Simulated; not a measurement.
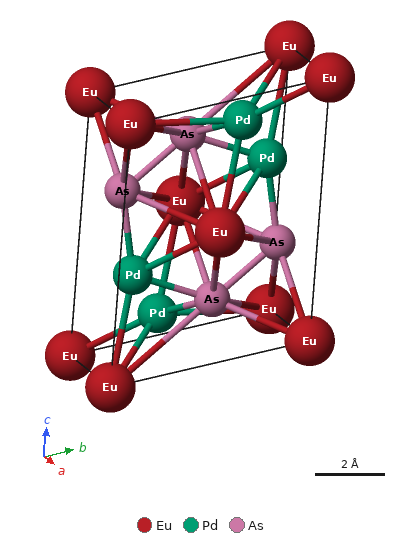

**Figure 1.** The structure as given in the input (ball-and-stick view of the reduced cell, seen slightly off an axis).

Geometry relaxation, with input and output: EuPd2As2 (part 1 of 2)

- system: EuPd2As2 (I4/mmm, 10 atoms in the cell)
- method: DFT PBE, scalar-relativistic, plane waves, PAW, spin-polarised

Figures and captions count atoms from 1; the log counts them from 0 in places.

### Log
```
Warning: checkpoint.read: spin seed differs: saved fac215c9c683…, current 4ff640b5065a…; the loaded state replaces the seed-built initial guess (but the starting_ns of a DFT+U solve that opens without the state's occupation matrices), so the run may converge into the producing seed's basin, or, where the symmetry group that follows from this deck's starting moments and starting_ns does not hold the saved magnetisation, lose that magnetisation at its first build. Where atoms have moved since the state was saved, this difference can also decide whether moments are moved with them. A self-consistent run of this deck without the state starts from its starting moments and, under a DFT+U term, its starting_ns
Eu: projections on atomic orbitals take those of the free atom [Kr 4d10] 4f7 5s2 5p6 5d0 6s2, of charge +0.00 (hamiltonian.pseudopotentials.projection_atoms); the dataset's partial waves leave at most 1.0e-3 of an orbital's norm unspanned inside its sphere
Engine: dft, aarch64-unknown-linux-gnu
Pseudopotentials: kind: paw
Pseudopotential: Eu, paw, valence charge 17, recommended cutoff 420 eV (normal), Eu.paw
Pseudopotential: Pd, paw, valence charge 18, recommended cutoff 420 eV (normal), Pd.paw
Pseudopotential: As, paw, valence charge 15, recommended cutoff 420 eV (normal), As.paw
Functional definition: PBE
  parameter kappa = 0.804
  parameter beta = 0.06672455060314922
  exchange = pbe_x(kappa = kappa, mu = beta*pi^2/3)
  correlation = pbe_c(beta = beta)
Crystal: 10 atoms, lattice volume = 197.131 Å³
Basis set: ecut = 420 eV, 3869 PW (Γ), exchange–correlation on 90×90×120 points (8 copies of the dense FFT grid, shifted against one another)
Bands: 109, of which v1, the nominal top of the filled ones, is band 83 counted from 1 (82 counted from 0)
Symmetry: 4 space group operations
Space group: C2/m (ITA 12), of the structure as read, at distance tolerance 5.8e-5 Å
Magnetic group: BNS 12.63 (UNI 70), of the structure as read, at distance tolerance 5.8e-5 Å
k-points: 172 of 600
Non-local potential: Eu, projectors of the file, l = 0: 3, l = 1: 2, l = 2: 2, l = 3: 3
Non-local potential: Pd, projectors of the file, l = 0: 2, l = 1: 2, l = 2: 2, l = 3: 1
Non-local potential: As, projectors of the file, l = 0: 2, l = 1: 2, l = 2: 3, l = 3: 1
PAW form: soft (Blöchl's): semilocal exchange-correlation on the pseudo side does not see the compensation charge
PAW one-centre angular grid: Eu, 590 points (default); XC on 64 Gauss nodes
PAW one-centre angular grid: Pd, 590 points (default); XC on 64 Gauss nodes
PAW one-centre angular grid: As, 590 points (default); XC on 64 Gauss nodes
Initial density: read from a saved state, or passed on in memory by an earlier SCF of this step, an earlier step, the calling program or the single point that the run made first
Stability of the state it starts from, as read at its close in the collinear treatment: not read negative (Ritz values of 1 − χ₀K, real part plus size of imaginary part, from 0.93 to 0.95, by its mixing steps under the symmetry group of the SCF that read it); its run was given moments
Starting moments: Σ|m| = 14.84 μB on 2 of 10 sites; this step starts from the density that it was given
Initial wavefunctions: pseudopotential atomic-orbital guess
Functional: x = pbe(κ = 0.804, μ = 0.2195149727645171), c = pbe(β = 0.06672455060314922)
the translation (0, 0, 0.5) carries every atom to within crystal.symmetry.tolerance of an atom of its element with the starting moment reversed, but both spin channels are solved: the run starts from a saved state that isn't shown to keep it, or this solve from the single point that its walk made first
iter 1 solved again at ethr=7.97e-7 eV; its pass at ethr=3.10e-3 eV (dr2=1.32e-3 eV) is discarded
SCF iter   1: F=—  HF=-64857.010460 eV  |F-HF|=—  |Δ(HF+E_count)|=         —  Δρ=4.66e-4 (↑4.66e-4 ↓4.66e-4)  dr2=7.70e-4  dr2_m=1.81e-4  M=0.000 μB ∫|m|=13.955 μB  β_m=0.30  ethr=7.97e-7  ⟨swp⟩=3.0  Hψ=224764  notcnv=0
preconditioner: auto → Kerker (q_TF=auto, 2.651 Å⁻¹)  [metal: Δε(μ)=0.007 eV  Ē_g=9.512 eV  σ=0.050 eV  W_gap=0.08  n_scr=62 (ndim 8)  ℏωp=25.1 eV  f_vac=0.000  D(μ)=5.01/eV (n_scr^D=28)]
spin=Collinear: Kerker preconditioning applied to the charge; magnetization (m = ρ↑ − ρ↓) channel mixes plain (no charge-response kernel on spin).
SCF iter   2: F=—  HF=-64857.010527 eV  |F-HF|=—  |Δ(HF+E_count)|=   6.78e-5  Δρ=5.36e-4 (↑5.36e-4 ↓5.36e-4)  dr2=1.19e-3  dr2_m=2.56e-4  M=0.000 μB ∫|m|=13.934 μB  β_m=0.23  ethr=4.64e-7  ⟨swp⟩=2.1  Hψ=58621  notcnv=0
SCF iter   3: F=—  HF=-64857.010447 eV  |F-HF|=—  |Δ(HF+E_count)|=   8.07e-5  Δρ=1.85e-4 (↑1.85e-4 ↓1.85e-4)  dr2=8.54e-5  dr2_m=2.58e-5  M=-0.000 μB ∫|m|=13.948 μB  β_m=0.13  ethr=4.64e-7  ⟨swp⟩=2.0  Hψ=39955  notcnv=0
SCF iter   4: F=—  HF=-64857.010600 eV  |F-HF|=—  |Δ(HF+E_count)|=   1.54e-4  Δρ=1.13e-4 (↑1.13e-4 ↓1.13e-4)  dr2=2.66e-5  dr2_m=9.49e-6  M=0.000 μB ∫|m|=13.946 μB  β_m=0.37  ethr=5.15e-8  ⟨swp⟩=1.0  Hψ=37496  notcnv=0
SCF iter   5: F=—  HF=-64857.010613 eV  |F-HF|=—  |Δ(HF+E_count)|=   1.26e-5  Δρ=2.17e-5 (↑2.17e-5 ↓1.97e-5)  dr2=1.76e-6  dr2_m=4.05e-7  M=-0.000 μB ∫|m|=13.946 μB  β_m=0.49  ethr=1.60e-8  ⟨swp⟩=2.0  Hψ=59933  notcnv=0
SCF iter   6: F=—  HF=-64857.010613 eV  |F-HF|=—  |Δ(HF+E_count)|=   6.82e-8  Δρ=2.01e-5 (↑8.07e-6 ↓2.01e-5)  dr2=1.08e-6  dr2_m=1.95e-7  M=0.000 μB ∫|m|=13.946 μB  β_m=0.64  ethr=1.06e-9  ⟨swp⟩=1.5  Hψ=39308  notcnv=0
SCF iter   7: F=—  HF=-64857.010613 eV  |F-HF|=—  |Δ(HF+E_count)|=   2.05e-7  Δρ=4.23e-5 (↑4.23e-5 ↓2.27e-5)  dr2=5.50e-6  dr2_m=1.04e-6  M=-0.001 μB ∫|m|=13.946 μB  β_m=0.40  ethr=6.51e-10  ⟨swp⟩=2.0  Hψ=45860  notcnv=0  recentre
SCF iter   8: F=-64857.010613 eV  HF=-64857.010613 eV  |F-HF|=1.41e-8  |Δ(HF+E_count)|=   2.51e-7  Δρ=1.75e-6 (↑1.70e-6 ↓1.75e-6)  dr2=2.86e-8  dr2_m=1.04e-9  M=0.000 μB ∫|m|=13.946 μB  ethr=6.02e-11  ⟨swp⟩=3.5  Hψ=137462  notcnv=0
SCF 1 converged in 8 iterations: F = -64857.010613 eV  dr2 = 2.86e-8
  greatest PAW one-centre occupation: 0.999 electrons in one spin orbital (limit 2), on the As atom at site 8 (counted from 0), in its partial waves of l = 2
relax step   1: F+E_penalty+E_count = -64857.01061294 eV  Δ(F+E_penalty+E_count) = +0.000e0 eV  max|allowed force component| = 2.531e-2 eV/Å  Δτ_max = 0.0000 Å  P = -0.033 GPa  Ω = 197.131 Å³  (8 SCF iters, dr2 threshold 1.00e-7 eV, accepted)
Crystal: 10 atoms, lattice volume = 196.961 Å³
Initial density: handed on by an earlier stage of this run
Initial wavefunctions: those handed on with the density
the translation (0, 0, 0.5) carries every atom to within crystal.symmetry.tolerance of an atom of its element with the starting moment reversed, but both spin channels are solved: the run starts from a saved state that isn't shown to keep it, or this solve from the single point that its walk made first
iter 1 solved again at ethr=7.47e-8 eV; its pass at ethr=3.10e-3 eV (dr2=1.24e-4 eV) is discarded
SCF iter   1: F=—  HF=-64857.010760 eV  |F-HF|=—  |Δ(HF+E_count)|=         —  Δρ=2.00e-4 (↑2.00e-4 ↓2.00e-4)  dr2=1.06e-4  dr2_m=5.37e-5  M=0.000 μB ∫|m|=13.947 μB  β_m=0.30  ethr=7.47e-8  ⟨swp⟩=2.6  Hψ=143670  notcnv=0
preconditioner: auto → Kerker (q_TF=auto, 2.652 Å⁻¹)  [metal: Δε(μ)=0.005 eV  Ē_g=9.515 eV  σ=0.050 eV  W_gap=0.06  n_scr=62 (ndim 8)  ℏωp=25.1 eV  f_vac=0.000  D(μ)=4.97/eV (n_scr^D=28)]
spin=Collinear: Kerker preconditioning applied to the charge; magnetization (m = ρ↑ − ρ↓) channel mixes plain (no charge-response kernel on spin).
SCF iter   2: F=—  HF=-64857.010777 eV  |F-HF|=—  |Δ(HF+E_count)|=   1.71e-5  Δρ=1.41e-4 (↑1.41e-4 ↓1.41e-4)  dr2=4.35e-5  dr2_m=2.55e-5  M=-0.000 μB ∫|m|=13.946 μB  β_m=0.59  ethr=6.40e-8  ⟨swp⟩=1.0  Hψ=37496  notcnv=0
SCF iter   3: F=—  HF=-64857.010811 eV  |F-HF|=—  |Δ(HF+E_count)|=   3.33e-5  Δρ=3.37e-4 (↑3.37e-4 ↓2.84e-4)  dr2=4.34e-4  dr2_m=9.16e-5  M=0.001 μB ∫|m|=13.953 μB  β_m=0.59  ethr=2.62e-8  ⟨swp⟩=2.0  Hψ=60549  notcnv=0
SCF iter   4: F=—  HF=-64857.010784 eV  |F-HF|=—  |Δ(HF+E_count)|=   2.65e-5  Δρ=6.37e-5 (↑6.37e-5 ↓3.24e-5)  dr2=1.14e-5  dr2_m=2.02e-6  M=-0.000 μB ∫|m|=13.945 μB  β_m=0.52  ethr=2.62e-8  ⟨swp⟩=2.0  Hψ=60194  notcnv=0
SCF iter   5: F=—  HF=-64857.010911 eV  |F-HF|=—  |Δ(HF+E_count)|=   1.27e-4  Δρ=5.62e-5 (↑4.06e-5 ↓5.62e-5)  dr2=1.18e-5  dr2_m=2.15e-6  M=0.001 μB ∫|m|=13.946 μB  β_m=0.36  ethr=6.86e-9  ⟨swp⟩=2.0  Hψ=45389  notcnv=0
SCF iter   6: F=—  HF=-64857.010910 eV  |F-HF|=—  |Δ(HF+E_count)|=   5.11e-7  Δρ=1.23e-5 (↑1.23e-5 ↓1.04e-5)  dr2=1.16e-6  dr2_m=9.23e-8  M=-0.000 μB ∫|m|=13.946 μB  β_m=0.47  ethr=6.86e-9  ⟨swp⟩=1.4  Hψ=37807  notcnv=0
SCF iter   7: F=—  HF=-64857.010910 eV  |F-HF|=—  |Δ(HF+E_count)|=   8.96e-8  Δρ=5.69e-6 (↑3.26e-6 ↓5.69e-6)  dr2=2.18e-7  dr2_m=1.40e-8  M=-0.000 μB ∫|m|=13.946 μB  β_m=0.60  ethr=6.99e-10  ⟨swp⟩=1.8  Hψ=41427  notcnv=0
SCF iter   8: F=—  HF=-64857.010910 eV  |F-HF|=—  |Δ(HF+E_count)|=   1.87e-8  Δρ=2.96e-6 (↑2.76e-6 ↓2.96e-6)  dr2=5.98e-8  dr2_m=5.48e-9  M=-0.000 μB ∫|m|=13.946 μB  β_m=0.71  ethr=1.31e-10  ⟨swp⟩=1.6  Hψ=41239  notcnv=0
SCF iter   9: F=-64857.010910 eV  HF=-64857.010910 eV  |F-HF|=2.97e-9  |Δ(HF+E_count)|=   3.30e-9  Δρ=1.26e-6 (↑5.95e-7 ↓1.26e-6)  dr2=3.87e-9  dr2_m=9.11e-10  M=0.000 μB ∫|m|=13.946 μB  ethr=2.41e-11  ⟨swp⟩=3.4  Hψ=98354  notcnv=0
SCF 2 converged in 9 iterations: F = -64857.010910 eV  dr2 = 3.87e-9
  greatest PAW one-centre occupation: 0.999 electrons in one spin orbital (limit 2), on the As atom at site 9 (counted from 0), in its partial waves of l = 2
relax step   2: F+E_penalty+E_count = -64857.01091012 eV  Δ(F+E_penalty+E_count) = -2.972e-4 eV  max|allowed force component| = 8.776e-3 eV/Å  Δτ_max = 0.0023 Å  P = +0.013 GPa  Ω = 196.961 Å³  energy of the carried Pulay correction = +6.305e-5 eV  (9 SCF iters, dr2 threshold 4.00e-8 eV, accepted)
Initial wavefunctions: pseudopotential atomic-orbital guess (no wavefunctions were taken with the density)
the translation (0, 0, 0.5) carries every atom to within crystal.symmetry.tolerance of an atom of its element with the starting moment reversed, but both spin channels are solved: the run starts from a saved state that isn't shown to keep it, or this solve from the single point that its walk made first
iter 1 solved again at ethr=6.12e-8 eV; its pass at ethr=3.10e-3 eV (dr2=1.02e-4 eV) is discarded
SCF iter   1: F=—  HF=-64857.010723 eV  |F-HF|=—  |Δ(HF+E_count)|=         —  Δρ=1.50e-6 (↑1.45e-6 ↓1.50e-6)  dr2=4.78e-9  dr2_m=1.18e-9  M=0.000 μB ∫|m|=13.946 μB  β_m=0.30  ethr=6.12e-8  ⟨swp⟩=3.6  Hψ=244931  notcnv=0
eigensolver tolerance schedule: the retry pair's looser diagonalisation over-reported the residual by 21242.50 of it (diagonalisation noise at 0.72 of the residual, at the tolerance the schedule requests for it); recorded, not acted on — ethr = c·dr2/N_el stays at c = 1.0e-1
preconditioner: auto → Kerker (q_TF=auto, 2.652 Å⁻¹)  [metal: Δε(μ)=0.005 eV  Ē_g=9.516 eV  σ=0.050 eV  W_gap=0.06  n_scr=62 (ndim 8)  ℏωp=25.1 eV  f_vac=0.000  D(μ)=4.98/eV (n_scr^D=28)]
spin=Collinear: Kerker preconditioning applied to the charge; magnetization (m = ρ↑ − ρ↓) channel mixes plain (no charge-response kernel on spin).
SCF iter   2: F=—  HF=-64857.010850 eV  |F-HF|=—  |Δ(HF+E_count)|=   1.27e-4  Δρ=3.86e-6 (↑3.86e-6 ↓2.29e-6)  dr2=3.67e-8  dr2_m=9.27e-9  M=-0.000 μB ∫|m|=13.946 μB  β_m=0.30  ethr=2.88e-12  ⟨swp⟩=3.8  Hψ=100745  notcnv=0
SCF iter   3: F=—  HF=-64857.010850 eV  |F-HF|=—  |Δ(HF+E_count)|=  1.46e-10  Δρ=2.16e-6 (↑2.16e-6 ↓8.19e-7)  dr2=1.17e-8  dr2_m=2.03e-9  M=0.000 μB ∫|m|=13.946 μB  β_m=0.26  ethr=2.88e-12  ⟨swp⟩=2.0  Hψ=60372  notcnv=0
SCF iter   4: F=—  HF=-64857.010850 eV  |F-HF|=—  |Δ(HF+E_count)|=  7.49e-10  Δρ=2.02e-6 (↑3.57e-7 ↓2.02e-6)  dr2=9.27e-9  dr2_m=1.92e-9  M=-0.000 μB ∫|m|=13.946 μB  β_m=0.21  ethr=2.88e-12  ⟨swp⟩=2.1  Hψ=56436  notcnv=0
SCF iter   5: F=—  HF=-64857.010850 eV  |F-HF|=—  |Δ(HF+E_count)|=  4.37e-10  Δρ=5.93e-7 (↑5.93e-7 ↓3.61e-7)  dr2=1.06e-9  dr2_m=2.06e-10  M=0.000 μB ∫|m|=13.946 μB  β_m=0.31  ethr=2.88e-12  ⟨swp⟩=1.5  Hψ=38724  notcnv=0
SCF iter   6: F=—  HF=-64857.010850 eV  |F-HF|=—  |Δ(HF+E_count)|=  1.02e-10  Δρ=2.21e-7 (↑2.21e-7 ↓2.13e-7)  dr2=4.39e-10  dr2_m=1.45e-11  M=-0.000 μB ∫|m|=13.946 μB  β_m=0.40  ethr=1.00e-12  ⟨swp⟩=2.0  Hψ=39922  notcnv=0
SCF iter   7: F=—  HF=-64857.010850 eV  |F-HF|=—  |Δ(HF+E_count)|=  2.18e-11  Δρ=1.63e-7 (↑1.58e-7 ↓1.63e-7)  dr2=1.47e-10  dr2_m=2.20e-11  M=0.000 μB ∫|m|=13.946 μB  β_m=0.70  ethr=1.00e-12  ⟨swp⟩=1.0  Hψ=37496  notcnv=0
SCF iter   8: F=-64857.010850 eV  HF=-64857.010850 eV  |F-HF|=2.91e-11  |Δ(HF+E_count)|=    0.00e0  Δρ=8.87e-8 (↑8.87e-8 ↓6.62e-8)  dr2=5.72e-11  dr2_m=3.74e-12  M=0.000 μB ∫|m|=13.946 μB  ethr=1.00e-12  ⟨swp⟩=3.8  Hψ=97890  notcnv=0
SCF 3 converged in 8 iterations: F = -64857.010850 eV  dr2 = 5.72e-11
relax step   3: F+E_penalty+E_count = -64857.01085035 eV  Δ(F+E_penalty+E_count) = +5.977e-5 eV  max|allowed force component| = 8.775e-3 eV/Å  Δτ_max = 0.0000 Å  P = +0.013 GPa  Ω = 196.961 Å³  stress off target by 3.23e-2 GPa  SCF on the basis re-selected at this cell (its energy is not comparable with the rows above)  (8 SCF iters)
```

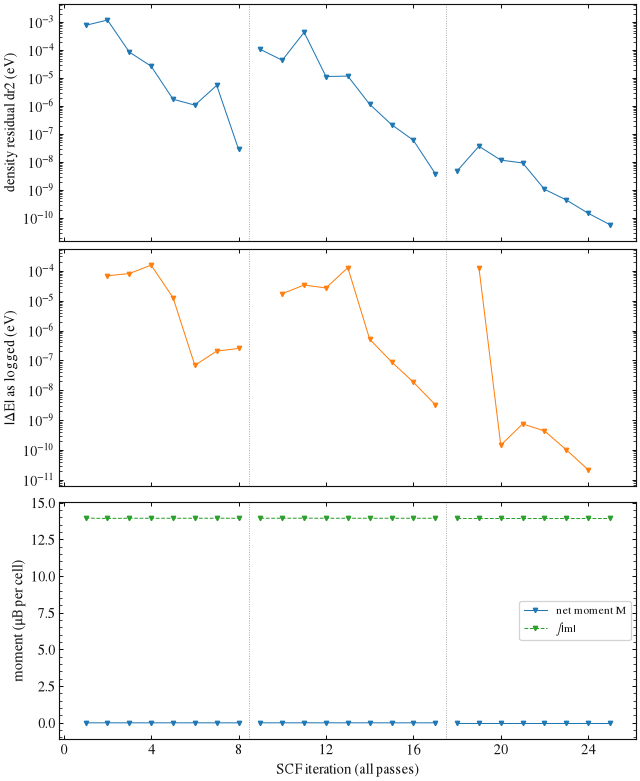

**Figure 2.** Convergence of the self-consistent field: density residual dr2, size of the energy change and magnetic moment against the SCF iteration. The dotted lines part the SCF passes of the relaxation: geometry steps, rejected trials and re-solves on a re-selected basis. The passes take 8, 9 and 8 iterations. The net moment stays at 0.0 μB per cell.

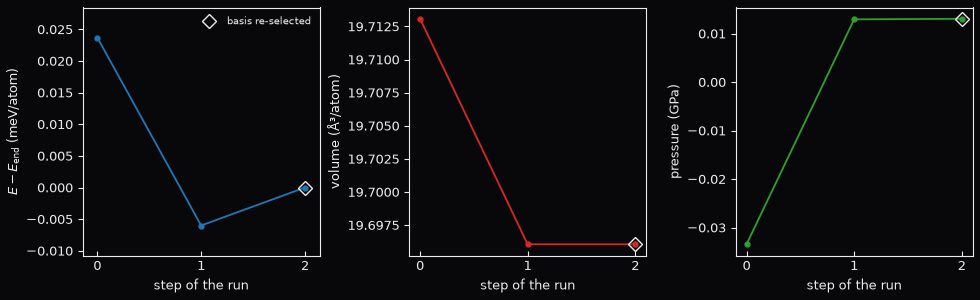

**Figure 3.** Progress of the relaxation, step by step (the first geometry is step 0 here and step 1 in the log). No atom moves by more than 0.005 Å relative to the cell. The volume changes by −0.1 %, with a 4.354 → 4.349 Å (−0.1 %), b 6.043 → 6.044 Å (0.0 %), c 8.627 → 8.628 Å (0.0 %). Distances before and after: As5–Eu6 3.937 → 3.942 Å. The energy falls by next to nothing (0.0 meV per atom) in 1 geometry step. Largest force component: 0.025 eV/Å at the start, 0.0088 eV/Å at the end. The pressure goes from −0.03 to 0.01 GPa. A last SCF at the same geometry on a re-selected plane-wave basis shifts the energy by +0.0 meV per atom. (Atoms are counted from 1 in the order of the input.)

```
basis re-selected at this cell: Δ(F+E_penalty+E_count) = +5.977e-5 eV, ΔP = +0.000 GPa vs the last step (what re-selecting the basis moved, of the pressure what is left beyond the Pulay correction that the steps carried, after the strain that the cell walked since its last selection, with what the two solves' SCF thresholds leave and, on support functions, any second-order correction that the steps lacked; it is no measure of the basis error at this ecutwfc). This SCF's stress stands 3.23e-2 GPa from its target on what of the cell is left free (relax.cell.stress_tol is 5.00e-2 GPa) and its largest allowed force component is 8.77e-3 eV/Å (relax.f_tol is 1.00e-2 eV/Å): within both
SCF converged after 8 iterations
Magnetization: 0.0000 μB (83.0000 up, 83.0000 down)
Absolute magnetization: 13.9507 μB (∫|ρ↑−ρ↓|, with the PAW one-centre terms)
Spin contamination: 6.9535 ħ² per cell (⟨S²⟩ above its minimum at these occupations)
Per-site moments (μB) at R_I (Å): [(6.742088514270377, 1.3714051168236234), (-0.0019012309717930487, 1.053776308018736), (0.0019012497304240204, 1.0537762484506075), (-0.0012484768845922476, 1.041018048227518), (0.0012484837446102987, 1.041018048227518), (-6.742088088990005, 1.3714051038302013), (0.001901249730423508, 1.0537762484506068), (-0.001901230971793069, 1.0537763080187357), (0.0012484837446103236, 1.0410180482275184), (-0.0012484768845918742, 1.0410180482275184)]
Free energy (F): -64857.010850 eV
Harris-Foulkes:  -64857.010850 eV  (|F-HF|=2.91e-11)
Internal energy: -64857.004622 eV  (E = F + TS)
E sigma→0 (E₀):  -64857.007736 eV
Entropy (-TS):   -0.006228 eV (-0.623 meV/atom)
Fermi energy:    14.954362 eV
--- Per-component energies (eV) ---
  E_band       = -1503.082583
  E_kinetic    = 3182.728290
  E_local      = -18770.715357  (includes V_loc(G=0)·N_el)
  E_nonlocal   = -872.948537
  E_hartree    = 8686.286847
  E_xc         = -1352.549708
  E_vxc        = -1578.279081  (∫ρ·V_xc dr)
  E_paw        = -35118.681580  (= ΣΔE_a)
  E_vpaw       = -836.442571  (= ΣTr[D̂ρ^β])
  E_aug_tail   = 0.000888  (compensation charges beyond the density's cutoff)
  E_ewald      = -20611.125466
  E_smearing   = -0.006228  (= −TS)
  E_closure    = -0.000000  (closes the sum)
  Σ components = -64857.010850   (vs F -64857.010850, Δ=0.00e0)
--- Forces (eV/Å), atoms counted from 1 ---
  atom   1  Eu     0.00000000     0.00000000     0.00000000
  atom   2  Pd    -0.00205916     0.00000000    -0.00104218
  atom   3  Pd     0.00205959     0.00000000     0.00104265
  atom   4  As     0.00132666     0.00000000     0.00877387
  atom   5  As    -0.00132805     0.00000000    -0.00877486
  atom   6  Eu     0.00000000     0.00000000     0.00000000
  atom   7  Pd    -0.00205959     0.00000000    -0.00104265
  atom   8  Pd     0.00205916     0.00000000     0.00104218
  atom   9  As     0.00132805     0.00000000     0.00877486
  atom  10  As    -0.00132666     0.00000000    -0.00877387
  max |Σ_I F_I| component: 2.17e-19 eV/Å
```

Time and hardware: the PBE cell relaxation behind this (10 atoms in its input) took 7.3 min of wall time on 4 threads of Arm Neoverse V1, with a peak memory of 4.3 GiB. Launch command: `dft run input.yaml --threads 4 --pin off --max-ram 10240MiB --backend cpu --events-out ev --progress --plain --runs-dir out`. The host was shared with other jobs. The program was a development build.
